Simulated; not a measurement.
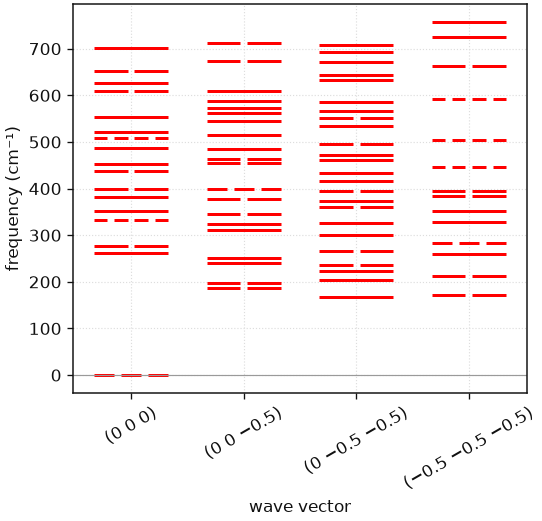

Caption: Phonon frequencies at several wave vectors (in fractions of the reciprocal vectors of the given cell) for AlCrO₃, space group R-3 (No. 148) (cell built by us, not taken from a database). Imaginary frequencies are drawn as negative.

No frequency is imaginary, so the structure is stable to these displacements at the wave vectors computed. The highest mode among the wave vectors computed lies at 757.5 cm⁻¹, at (−0.5 −0.5 −0.5) (at the zone centre itself the field of polar modes is left out).

Computed with an electronic-structure code: harmonic phonon frequencies at the irreducible points of a q mesh with atoms at rest in the given cell, q in fractions of the reciprocal cell vectors, no long-range term at q = 0, imaginary frequencies are negative, the first points where there are many; plane waves with PAW datasets. Level: PBE, collinear spin. The state reached is antiferromagnetic.

- wave cutoff: 420 eV
- k mesh: 6×6×6
- occupations: Gaussian
- smearing width: 0.02 eV
- pressure: 0 GPa
- phonon method: linear response
- q mesh: 2×2×2

Structure:
```xyz
10
Lattice="2.4355 1.4061 4.5213 -2.4355 1.4061 4.5213 0.0000 -2.8123 4.5213" Properties=species:S:1:pos:R:3 pbc="T T T"
Al    0.0000    0.0000    4.7584
Al    0.0000    0.0000    8.8055
Cr    0.0000    0.0000    2.0803
Cr    0.0000    0.0000   11.4837
O    -0.7151   -1.5005    7.9577
O    -0.9419    1.3695    7.9577
O     1.6570    0.1310    7.9577
O     0.7151    1.5005    5.6063
O     0.9419   -1.3695    5.6063
O    -1.6570   -0.1310    5.6063
```

Run time: the PBE phonon run behind this needed 55 min on 4 threads of Intel Xeon at 2.7 GHz, with a peak memory of 3.3 GiB. The command was `dft run input.yaml --threads 4 --pin off --max-ram 8192MiB --backend cpu --events-out ev --progress --plain --runs-dir out`. The host was shared, so the time is rough. The program was a development build.
